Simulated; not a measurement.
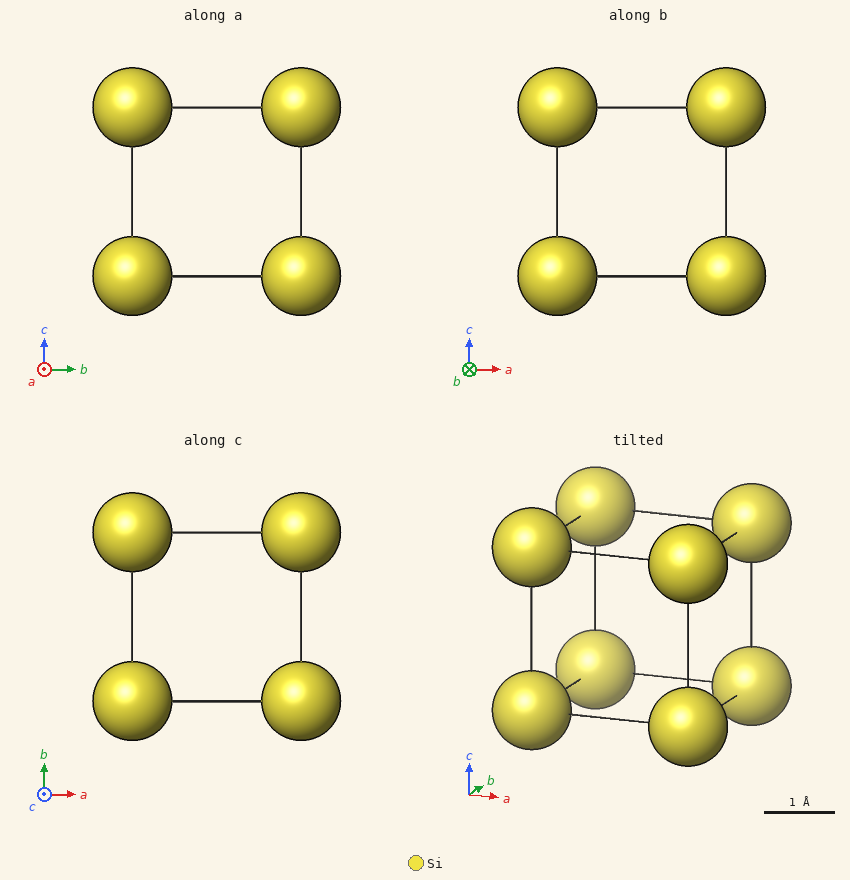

The figure gives a spheres-only picture of the atoms, viewed along the a axis, along the b axis, along the c axis and slightly off an axis. The wireframe shows the conventional unit cell.

Lattice parameters: a = 2.4420 Å, b = 2.4420 Å, c = 2.4420 Å, α = 90.000°, β = 90.000°, γ = 90.000°.

Q: Record the structure as a CIF in P1 with every atom of the cell.

A:
```cif
data_structure
_symmetry_space_group_name_H-M 'P 1'
_symmetry_Int_Tables_number 1
_cell_length_a 2.4420
_cell_length_b 2.4420
_cell_length_c 2.4420
_cell_angle_alpha 90.000
_cell_angle_beta 90.000
_cell_angle_gamma 90.000
_cell_volume 14.56
loop_
_atom_site_label
_atom_site_type_symbol
_atom_site_fract_x
_atom_site_fract_y
_atom_site_fract_z
_atom_site_occupancy
Si1 Si 0.0000 0.0000 0.0000 1
```

Provenance: a structure type filled with this element by a generator (whether the element takes this form wasn't checked). Earlier steps of the study may have refined or changed the cell and positions. It was run through an electronic-structure code as a DFT input.

At this level of theory the cell isn't at rest (compressed, at 12 GPa), so its distances can differ from those at equilibrium, the more so the softer the solid.

The PBEsol equation of state behind this needed 0.67 s of wall time on 2 threads (processor not recorded). The program was a development build.
